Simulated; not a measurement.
## Band-structure calculation of CdS (part 2 of 2)

The same run, continued: CdS (2 atoms in the cell); DFT, HSE06, plane waves, PAW, no spin polarisation; cutoff 420 eV, 6×6×6 k-mesh, fixed occupations. The structure was built on a prototype by a generator. The geometry comes from this level: r2SCAN (a point of a series of strains). It belongs to a series of runs on one base structure; here: shear_111 strain +4.0%.

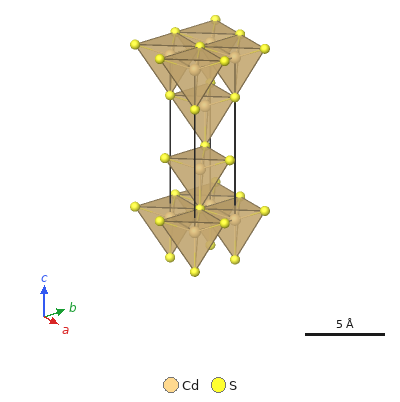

The structure (polyhedral view of the cell 3 times as large as that of the calculation, set on its symmetry axes, seen slightly off an axis; polyhedra are completed across the faces of the cell).

Output, continued
```
  k-point 1: bands = ["-100.8236", "-60.5579", "-60.5579", "-60.5538", "-7.6402", "-3.2555", "-3.2474", "-3.1708", "-2.8830", "-2.8799", "4.0132", "5.1411", "5.2816", "8.5394", "12.7744", "13.2453", "13.5624"]
  k-point 2: bands = ["-100.8236", "-60.5580", "-60.5579", "-60.5538", "-7.4408", "-3.1996", "-3.1968", "-2.8760", "-2.8625", "-2.8124", "2.0963", "4.7780", "4.9245", "9.2964", "13.1544", "13.5728", "13.6519"]
  k-point 31: bands = ["-100.8236", "-60.5579", "-60.5579", "-60.5538", "-7.3706", "-3.1828", "-3.1828", "-2.8570", "-2.8570", "-2.5669", "1.0498", "4.8084", "4.8084", "9.6450", "13.6977", "13.7720", "13.7720"]
```

File bands.tsv
```
# k_distance	band_0	band_1	band_2	band_3	band_4	band_5	band_6	band_7	band_8	band_9	band_10	band_11	band_12	band_13	band_14	band_15	band_16
# fermi_ev = 5.476410
# lock_threshold_ev = 1e-6
# [0, 0, 0] at k_distance = 0.000000
# [-0.5, -0.5, 0] at k_distance = 1.055329
# [-0.375, -0.375, 0.25] at k_distance = 1.423600
# [-0.375, 0, 0.375] at k_distance = 2.072627
# [0, 0, 0.5] at k_distance = 2.721654
# [-0.5, -0.25, 0.25] at k_distance = 3.458197
# levels_relative_to = fermi_ev
# free_energy_ev = -9162.172060
# largest_residual_norms_ev = 1.904e-4 5.882e-5 5.348e-5 5.148e-5 4.598e-4 1.895e-3 1.307e-3 2.071e-3 2.163e-3 1.750e-3 5.755e-4 6.329e-4 6.594e-4 7.492e-4 1.477e-3 1.099e-3 1.696e-3
0.000000	-106.300000	-66.034265	-66.034265	-66.030237	-13.217510	-8.764744	-8.755330	-8.755330	-8.357039	-8.357039	-0.158587	0.000000	0.000000	1.936211	7.354488	7.812046	7.812046
1.055329	-106.300055	-66.034418	-66.034305	-66.030221	-12.707828	-8.543872	-8.483542	-8.467476	-8.288609	-7.913713	-3.967095	-1.935078	-1.731290	4.440357	5.378942	10.101916	11.823956
1.423600	-106.300066	-66.034409	-66.034311	-66.030227	-12.722454	-8.576314	-8.526163	-8.430175	-8.319407	-7.825957	-3.908081	-2.523672	-1.409955	5.366661	6.232833	9.407147	10.172297
2.072627	-106.300064	-66.034514	-66.034239	-66.030225	-12.715757	-8.586686	-8.512684	-8.427648	-8.324342	-7.803599	-3.872238	-2.431960	-1.589256	5.016905	6.585961	9.376991	10.045949
2.721654	-106.300062	-66.034426	-66.034333	-66.030223	-12.820082	-8.656245	-8.656160	-8.336034	-8.320259	-7.977119	-4.312006	-0.865978	-0.718147	3.863056	7.953518	8.042457	8.456432
3.458197	-106.300067	-66.034489	-66.034257	-66.030222	-12.709552	-8.564018	-8.542605	-8.394469	-8.346370	-7.771210	-3.846373	-2.226824	-2.123107	6.209615	6.535120	8.221217	9.060585
```

File rho_z.tsv
```
# z_ang	rho[e/angstrom^3]
# format = dft-planar-average/11
# lattice	0.078379062	3.017593899	3.017593899
# lattice	3.017593899	0.078379062	3.017593899
# lattice	3.017593899	3.017593899	0.078379062
# sites	2
# site	48	0.014830022	0.014830022	0.014830022
# site	16	1.513561693	1.513561693	1.513561693
0.000000	1.448963e0
0.142275	1.424255e0
0.284549	1.282823e0
0.426824	1.070160e0
0.569099	8.415924e-1
0.711374	6.412491e-1
0.853648	4.914081e-1
0.995923	3.932298e-1
1.138198	3.346679e-1
1.280473	2.998342e-1
1.422747	2.751416e-1
1.565022	2.512918e-1
1.707297	2.235770e-1
1.849572	1.918571e-1
1.991846	1.591995e-1
2.134121	1.293436e-1
2.276396	1.048034e-1
2.418670	8.646434e-2
2.560945	7.422290e-2
2.703220	6.798276e-2
2.845495	6.847458e-2
2.987769	7.791579e-2
3.130044	1.015567e-1
3.272319	1.503607e-1
3.414594	2.413677e-1
3.556868	3.914227e-1
3.699143	6.054641e-1
3.841418	8.660515e-1
3.983692	1.131003e0
4.125967	1.342846e0
```

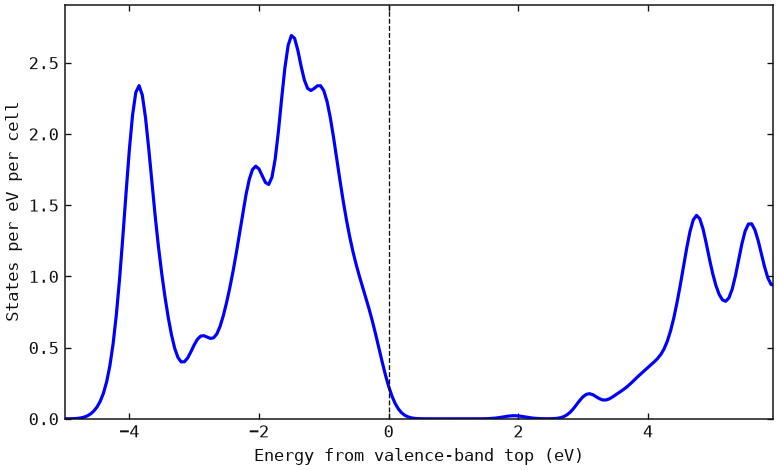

Density of states (the curve is built from the levels of the k mesh with Gaussians 0.4 eV wide, which also blur the band edges), with energies from the valence-band top. There is a gap of 1.94 eV on the k-point mesh. Small ripples come from the finite k-point mesh.

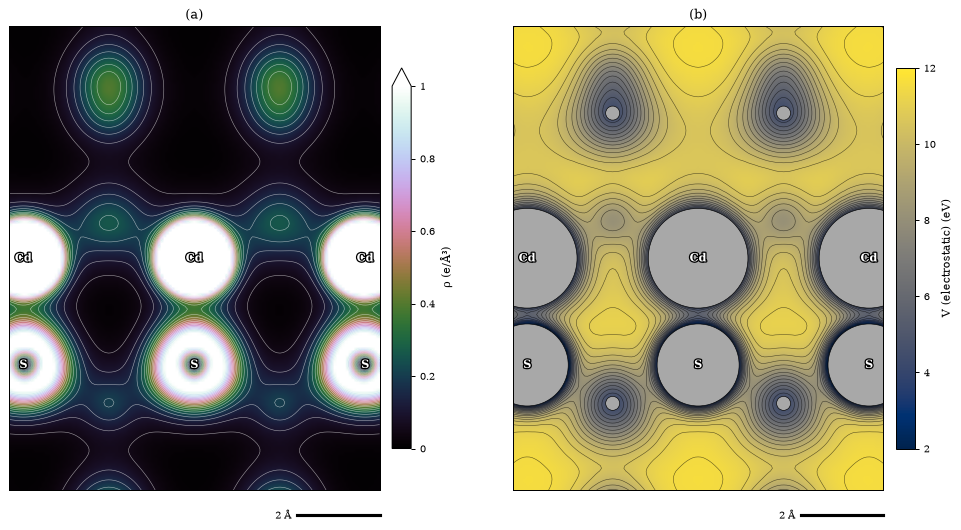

(a) valence charge density (pseudo); (b) electrostatic potential (local pseudopotential plus Hartree) felt by an electron on the (100) plane of the conventional cell. Grey discs, where drawn, cover atomic cores. The section cuts through Cd and S sites. Cd–S (2.60 Å): the density is about 0.37 e/Å³ at the midpoint. Away from the nuclei the density in this plane falls to 0.009 e/Å³ at its lowest. Outside the cores the potential energy rises away from the atoms and is highest about 2.5 Å from the nearest atoms; outside the discs it spans about 9 eV, and its zero is arbitrary. Core electrons are frozen (PAW), so the fields are smoothed inside the atomic spheres.

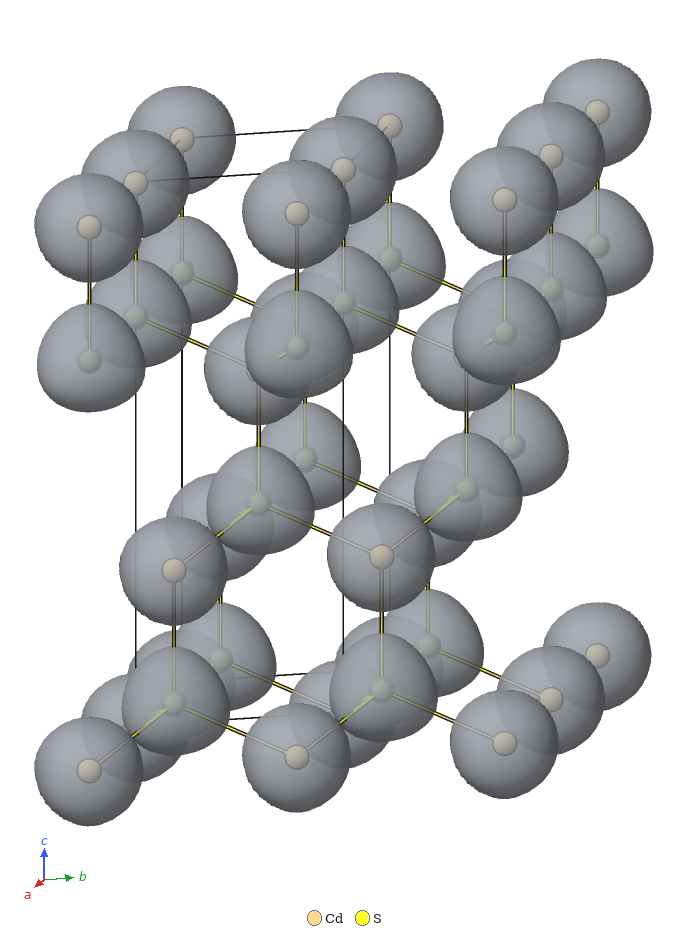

Isosurface of the valence pseudo-density at 0.5 e/Å³ (grey), seen slightly off an axis. Sticks mark near contacts. The outline is the cell set on symmetry axes. At this value the density breaks into separate islands; it holds about 80 % of the electrons treated as valence (semicore included). It is pinched off along the Cd–S (2.58 Å) contacts. On the grid the lowest density along these lines, outside the cores, is 0.38 e/Å³ (Cd–S, 2.58 Å).

This output came from the following input.

The input
```yaml
crystal:
  lattice:
    - [0.0783790623, 3.0175938988, 3.0175938988]
    - [3.0175938988, 0.0783790623, 3.0175938988]
    - [3.0175938988, 3.0175938988, 0.0783790623]
  atoms:
    - { symbol: Cd, position: [0.0024257561, 0.0024257561, 0.0024257561] }
    - { symbol: S, position: [0.2475742439, 0.2475742439, 0.2475742439] }
kpoints:
  mp_grid: { grid: [6, 6, 6] }
  band_path:
    path:
      - [0.0, 0.0, 0.0]
      - [-0.5, -0.5, 0.0]
      - [-0.375, -0.375, 0.25]
      - [-0.375, 0.0, 0.375]
      - [0.0, 0.0, 0.5]
      - [-0.5, -0.25, 0.25]
    npoints: 1
hamiltonian:
  xc: hse06
scf:
  occupations: { method: fixed }
  n_extra_bands: 4
output:
  forces: true
  stress: true
  eigenvalues: true
  write_density: true
  write_potential: true
  elf: true
  volumetric_format: npy
```

Launched with:
```bash
dft run input.yaml --threads 2 --pin off --max-ram 2211MiB --backend cpu --events-out ev --progress --plain --runs-dir out
```

Summary

```tsv
quantity	value
outcome	converged
space group (tolerance 0.01 Å)	R3m (160)
electrons treated	26
free energy	−9162.1721 eV
Fermi energy	5.476 eV
gap on the k-point mesh	1.94 eV
pressure	−1.99 GPa
largest force (length of the vector)	0.009 eV/Å
hardware	2 threads of an x86-64 CPU, shared host
wall time	3.9 min (CPU time 5.8 min)
peak memory	1.6 GiB
```

Notes

The program warns: the exchange loop's threshold is looser than advised for the stress; the SCF threshold is looser than advised for the printed stress.
